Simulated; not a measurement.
**Band-structure calculation, with input and output: PbSe**

System: PbSe (4 atoms in the cell).
Method: DFT, r2SCAN, plane waves, PAW, no spin polarisation.

The structure was built on a prototype by a generator. The geometry comes from this level: r2SCAN.

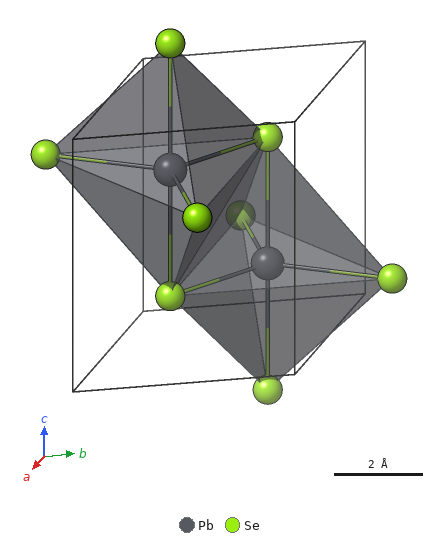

Fig. 1: The structure (polyhedral view of the cell of the calculation, seen at an oblique angle; polyhedra are completed across the faces of the cell).

**Summary**

```tsv
quantity	value
outcome	converged
space group (tolerance 0.01 Å)	P6₃/mmc (194)
electrons treated	60
free energy	−34800.1883 eV
Fermi energy	6.063 eV
gap on the k-point mesh	1.48 eV
pressure	−0.01 GPa
largest force (length of the vector)	under 0.001 eV/Å
hardware	2 threads of an x86-64 CPU, shared host
wall time	12 s (CPU time 22 s)
peak memory	0.81 GiB
```

**Remarks**

Spin–orbit coupling is left out, which matters for Pb.

**Input**
```yaml
crystal:
  lattice:
    - [5.1741302563, 0.0, 0.0]
    - [-2.5870651281, 4.4809282444, 0.0]
    - [0.0, 0.0, 6.2132838678]
  atoms:
    - { symbol: Pb, position: [0.3333333333, 0.6666666667, 0.25] }
    - { symbol: Pb, position: [0.6666666667, 0.3333333333, 0.75] }
    - { symbol: Se, position: [0.6666666667, 0.3333333333, 0.25] }
    - { symbol: Se, position: [0.3333333333, 0.6666666667, 0.75] }
kpoints:
  mp_grid: { grid: [6, 6, 4] }
  band_path:
    path:
      - [0.0, 0.0, 0.0]
      - [0.5, 0.0, 0.0]
      - [0.3333333333, 0.3333333333, 0.0]
      - [0.0, 0.0, 0.5]
      - [0.5, 0.0, 0.5]
      - [0.3333333333, 0.3333333333, 0.5]
    npoints: 1
hamiltonian:
  xc: r2scan
scf:
  occupations: { method: fixed }
  n_extra_bands: 5
output:
  forces: true
  stress: true
  eigenvalues: true
```

**Output**
```
scf.n_extra_bands = 5 over 30 filled bands (N_el = 60.0): the run solves 35 bands
Engine: dft, x86_64-unknown-linux-gnu
Pseudopotentials: kind: paw
Pseudopotential: Pb, paw, valence charge 14, recommended cutoff 500 eV (meta_gga), Pb.paw
Pseudopotential: Se, paw, valence charge 16, recommended cutoff 500 eV (meta_gga), Se.paw
Functional definition: r2SCAN
  parameter k0 = 0.174
  parameter k1 = 0.065
  parameter a1 = 4.9479
  exchange = r2scan_x(k0 = k0, k1 = k1, a1 = a1)
  correlation = r2scan_c
Crystal: 4 atoms, lattice volume = 144.054 Å³
Basis set: ecut = 500 eV, 3659 PW (Γ), exchange–correlation on 160×160×192 points (64 copies of the dense FFT grid, shifted against one another)
Bands: 35, of which v1, the nominal top of the filled ones, is band 30 counted from 1 (29 counted from 0)
Symmetry: 24 space group operations
Space group: P63/mmc (ITA 194), of the structure as read, at distance tolerance 5.2e-5 Å
k-points: 21 of 144
Non-local potential: Pb, projectors of the file, l = 0: 2, l = 1: 2, l = 2: 2, l = 3: 2
Non-local potential: Se, projectors of the file, l = 0: 2, l = 1: 2, l = 2: 3, l = 3: 1
PAW form: soft (Blöchl's): semilocal exchange-correlation on the pseudo side does not see the compensation charge
PAW frozen core: Pb, regenerated for the run's functional (the file was generated under x = pbe(κ = 0.804, μ = 0.2195149727645171), c = pbe(β = 0.06672455060314922))
PAW frozen core: Se, regenerated for the run's functional (the file was generated under x = pbe(κ = 0.804, μ = 0.2195149727645171), c = pbe(β = 0.06672455060314922))
PAW one-centre angular grid: Pb, 590 points (default); XC on 160 Gauss nodes
PAW one-centre angular grid: Se, 590 points (default); XC on 160 Gauss nodes
Initial density: superposition of atomic densities (neutral atoms: chi_scale 0, normalization atom), corrected by the library's trained network
Initial wavefunctions: pseudopotential atomic-orbital guess
Functional: x = r2scan, c = r2scan; τ floored in thin density (d = 2e-4 eV/Å³)
SCF iter   1: F=—  HF=-34800.194713 eV  |F-HF|=—  |Δ(HF+E_count)|=         —  Δρ=5.70e-3  dr2=6.21e-2  dr2_τ=7.81e-3  ethr=1.77e-3  ⟨swp⟩=5.0  Hψ=2629  notcnv=0  defer=59
preconditioner: auto → Resta (q_TF=auto, 2.358 Å⁻¹)  ε∞=2.8  [insulator: Δε(μ)=1.520 eV  Ē_g=14.671 eV  n_scr=22 (ndim 8)  ℏωp=19.6 eV  f_vac=0.178  ε∞_Penn≈2.8]
SCF iter   2: F=—  HF=-34800.188358 eV  |F-HF|=—  |Δ(HF+E_count)|=   6.36e-3  Δρ=2.21e-3  dr2=8.12e-3  dr2_τ=4.57e-4  ethr=1.03e-4  ⟨swp⟩=3.0  Hψ=1577  notcnv=0  defer=61
SCF iter   3: F=—  HF=-34800.187990 eV  |F-HF|=—  |Δ(HF+E_count)|=   3.68e-4  Δρ=6.80e-4  dr2=8.27e-4  dr2_τ=2.00e-5  ethr=1.35e-5  ⟨swp⟩=2.4  Hψ=1227  notcnv=0  defer=61
SCF iter   4: F=—  HF=-34800.188216 eV  |F-HF|=—  |Δ(HF+E_count)|=   2.25e-4  Δρ=2.81e-4  dr2=8.12e-5  dr2_τ=2.91e-6  ethr=1.38e-6  ⟨swp⟩=2.0  Hψ=961  notcnv=0  defer=61
SCF iter   5: F=—  HF=-34800.188333 eV  |F-HF|=—  |Δ(HF+E_count)|=   1.18e-4  Δρ=4.95e-5  dr2=4.28e-6  dr2_τ=1.16e-7  ethr=1.35e-7  ⟨swp⟩=2.8  Hψ=1261  notcnv=0  defer=24
SCF iter   6: F=—  HF=-34800.188337 eV  |F-HF|=—  |Δ(HF+E_count)|=   3.36e-6  Δρ=1.09e-5  dr2=2.84e-7  dr2_τ=1.02e-8  ethr=7.13e-9  ⟨swp⟩=2.0  Hψ=925  notcnv=0  defer=26
SCF iter   7: F=-34800.188337 eV  HF=-34800.188337 eV  |F-HF|=2.43e-8  |Δ(HF+E_count)|=   4.41e-7  Δρ=4.12e-6  dr2=2.70e-8  dr2_τ=3.92e-10  ethr=1.67e-10  ⟨swp⟩=10.2  Hψ=3757  notcnv=0
SCF 1 converged in 7 iterations: F = -34800.188337 eV  dr2 = 2.70e-8
  greatest PAW one-centre occupation: 1.000 electrons in one spin orbital (limit 2), on the Se atom at site 3 (counted from 0), in its partial waves of l = 2
```

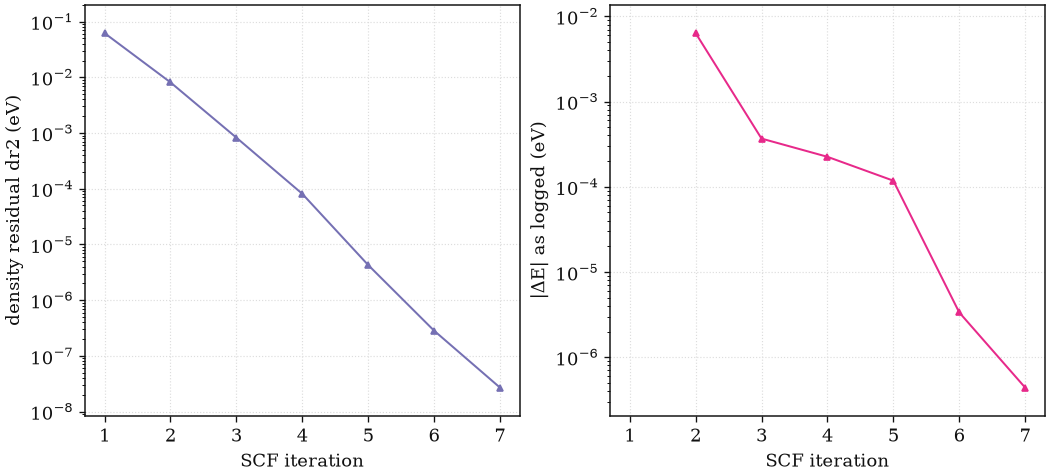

Fig. 2: Convergence of the self-consistent field: density residual dr2 and size of the energy change against the SCF iteration. The residual falls at every step.

```
NSCF: frozen V_eff on 6 k-points
SCF converged after 7 iterations
Free energy (F): -34800.188337 eV
Harris-Foulkes:  -34800.188337 eV  (|F-HF|=2.43e-8)
Internal energy: -34800.188337 eV  (E = F + TS)
E sigma→0 (E₀):  -34800.188337 eV
Fermi energy:    6.062696 eV
--- Per-component energies (eV) ---
  E_band       = -1050.602301
  E_kinetic    = 809.872850
  E_local      = -8353.002550  (includes V_loc(G=0)·N_el)
  E_nonlocal   = -489.746317
  E_hartree    = 3858.362084
  E_xc         = -613.726807
  E_vxc        = -502.305041  (∫ρ·V_xc dr)
  E_paw        = -24712.103947  (= ΣΔE_a)
  E_vpaw       = -263.922801  (= ΣTr[D̂ρ^β])
  E_aug_tail   = -0.000372  (compensation charges beyond the density's cutoff)
  E_vtau       = 31.782864  (kinetic-family band-sum trace: ∫τ·v_τ [+ j·A + Jᵃ·Aᵃ] dr)
  E_ewald      = -5298.244743
  E_core_change = -1.598536  (= ΣΔE_core)
  E_smearing   = -0.000000  (= −TS)
  E_closure    = 0.000000  (closes the sum)
  Σ components = -34800.188337   (vs F -34800.188337, Δ=0.00e0)
--- Forces (eV/Å), atoms counted from 1 ---
  atom   1  Pb     0.00000000     0.00000000     0.00000000
  atom   2  Pb     0.00000000    -0.00000000     0.00000000
  atom   3  Se    -0.00000000    -0.00000000     0.00000000
  atom   4  Se     0.00000000     0.00000000     0.00000000
  max |Σ_I F_I| component: 1.67e-16 eV/Å
--- Stress (GPa, compression-positive) ---
       -0.007339      -0.000000       0.000000
       -0.000000      -0.007339       0.000000
        0.000000       0.000000      -0.021463
  P = ⅓ Tr σ = -0.0120 GPa (-0.120 kbar)
--- Band table (eV; the first three rows and the last of 21) ---
  k-point 0: bands = ["-41.7532", "-41.7532", "-41.7532", "-41.7532", "-41.7436", "-41.7436", "-41.7432", "-41.7432", "-41.7431", "-41.7431", "-11.4514", "-11.3659", "-11.3659", "-11.3654", "-11.3654", "-11.3616", "-11.3616", "-11.3469", "-11.3275", "-11.3275", "-7.5273", "-6.2715", "-1.3014", "-0.2851", "1.5593", "3.0345", "3.0345", "4.2360", "4.2360", "4.2503", "8.0233", "8.0233", "9.5198", "9.5198", "10.7734"]
  k-point 1: bands = ["-41.7532", "-41.7532", "-41.7532", "-41.7532", "-41.7436", "-41.7436", "-41.7432", "-41.7432", "-41.7431", "-41.7431", "-11.4298", "-11.3734", "-11.3734", "-11.3694", "-11.3694", "-11.3551", "-11.3489", "-11.3489", "-11.3291", "-11.3291", "-7.3817", "-6.4973", "-1.4547", "-0.7165", "2.6180", "3.2005", "3.2005", "4.0571", "4.0571", "5.0208", "8.0619", "8.0619", "9.0955", "9.0955", "9.1771"]
  k-point 2: bands = ["-41.7532", "-41.7532", "-41.7532", "-41.7532", "-41.7436", "-41.7436", "-41.7431", "-41.7431", "-41.7431", "-41.7431", "-11.3857", "-11.3857", "-11.3745", "-11.3745", "-11.3745", "-11.3745", "-11.3361", "-11.3361", "-11.3361", "-11.3361", "-6.9799", "-6.9799", "-1.3081", "-1.3081", "3.6199", "3.6199", "3.6199", "3.6199", "4.7262", "4.7262", "8.4148", "8.4148", "8.4148", "8.4148", "8.7217"]
  k-point 20: bands = ["-41.7532", "-41.7532", "-41.7532", "-41.7532", "-41.7436", "-41.7436", "-41.7431", "-41.7431", "-41.7431", "-41.7431", "-11.3864", "-11.3864", "-11.3702", "-11.3702", "-11.3594", "-11.3594", "-11.3425", "-11.3425", "-11.3420", "-11.3420", "-6.5757", "-6.5757", "-2.6014", "-2.6014", "2.5328", "2.5328", "4.7568", "4.7568", "6.0627", "6.0627", "7.5385", "7.5385", "8.6709", "8.6709", "10.4929"]
```

**File bands.tsv**
```
# k_distance	band_0	band_1	band_2	band_3	band_4	band_5	band_6	band_7	band_8	band_9	band_10	band_11	band_12	band_13	band_14	band_15	band_16	band_17	band_18	band_19	band_20	band_21	band_22	band_23	band_24	band_25	band_26	band_27	band_28	band_29	band_30	band_31	band_32	band_33	band_34
# fermi_ev = 6.062696
# lock_threshold_ev = 1e-6
# [0, 0, 0] at k_distance = 0.000000
# [0.5, 0, 0] at k_distance = 0.701103
# [0.3333333333, 0.3333333333, 0] at k_distance = 1.105885
# [0, 0, 0.5] at k_distance = 2.060375
# [0.5, 0, 0.5] at k_distance = 2.761478
# [0.3333333333, 0.3333333333, 0.5] at k_distance = 3.166260
# levels_relative_to = fermi_ev
# free_energy_ev = -34800.188337
# largest_residual_norms_ev = 3.095e-4 3.796e-4 3.940e-4 4.165e-4 3.247e-4 3.670e-4 4.094e-4 3.810e-4 3.464e-4 3.528e-4 2.239e-4 2.511e-4 2.589e-4 2.690e-4 2.369e-4 1.229e-3 2.165e-4 2.508e-4 2.348e-4 2.546e-4 4.416e-4 5.053e-4 4.920e-4 8.612e-4 1.252e-3 1.322e-3 1.549e-3 1.778e-3 1.184e-3 1.389e-3 1.937e-3 2.383e-3 2.186e-3 2.373e-3 2.046e-3
0.000000	-47.815886	-47.815886	-47.815877	-47.815877	-47.806303	-47.806275	-47.805896	-47.805896	-47.805788	-47.805788	-17.514124	-17.428643	-17.428643	-17.428075	-17.428075	-17.424289	-17.424289	-17.409559	-17.390172	-17.390172	-13.590011	-12.334202	-7.364121	-6.347772	-4.503393	-3.028182	-3.028182	-1.826691	-1.826691	-1.812426	1.960600	1.960600	3.457113	3.457113	4.710681
0.701103	-47.815903	-47.815895	-47.815883	-47.815868	-47.806286	-47.806277	-47.805906	-47.805870	-47.805815	-47.805779	-17.502014	-17.463360	-17.429346	-17.422589	-17.420298	-17.413748	-17.410602	-17.408153	-17.399647	-17.386089	-12.947644	-12.477550	-8.236908	-7.815306	-3.685774	-3.682057	-2.830700	-2.227305	-2.129778	-0.666627	2.929233	3.434209	4.351274	4.407396	5.426509
1.105885	-47.815904	-47.815890	-47.815890	-47.815869	-47.806281	-47.806281	-47.805911	-47.805842	-47.805842	-47.805775	-17.483726	-17.483726	-17.432419	-17.424840	-17.411758	-17.409679	-17.409679	-17.407207	-17.407207	-17.384409	-12.680829	-12.680829	-8.121594	-8.121594	-4.243193	-3.265922	-3.265922	-2.612663	-0.525964	-0.525964	2.764001	2.764001	4.319617	4.431422	5.162505
2.060375	-47.815882	-47.815882	-47.815882	-47.815882	-47.806278	-47.806278	-47.805842	-47.805842	-47.805842	-47.805842	-17.448397	-17.448397	-17.437226	-17.437226	-17.437226	-17.437226	-17.398796	-17.398796	-17.398796	-17.398796	-13.042607	-13.042607	-7.370822	-7.370822	-2.442775	-2.442775	-2.442775	-2.442775	-1.336545	-1.336545	2.352118	2.352118	2.352118	2.352118	2.659050
2.761478	-47.815893	-47.815893	-47.815882	-47.815882	-47.806272	-47.806272	-47.805842	-47.805842	-47.805841	-47.805841	-17.452935	-17.452935	-17.430034	-17.430034	-17.424573	-17.424573	-17.405264	-17.405264	-17.401864	-17.401864	-12.689535	-12.689535	-8.552405	-8.552405	-3.022927	-3.022927	-1.807863	-1.807863	-0.676331	-0.676331	1.674634	1.674634	3.174513	3.174513	4.531754
3.166260	-47.815890	-47.815890	-47.815886	-47.815886	-47.806271	-47.806271	-47.805843	-47.805843	-47.805840	-47.805840	-17.449100	-17.449100	-17.432917	-17.432917	-17.422123	-17.422123	-17.405211	-17.405211	-17.404675	-17.404675	-12.638371	-12.638371	-8.664087	-8.664087	-3.529901	-3.529901	-1.305874	-1.305874	0.000000	0.000000	1.475851	1.475851	2.608222	2.608222	4.430249
```

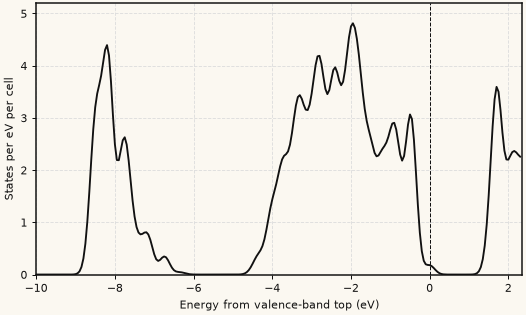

Fig. 3: Density of states (the curve is built from the levels of the k mesh with Gaussians 0.3 eV wide, which also blur the band edges), with energies from the valence-band top. There is a gap of 1.48 eV on the k-point mesh. The curves stop near 2.3 eV above the Fermi level, where the computed bands end. Small ripples come from the finite k-point mesh.
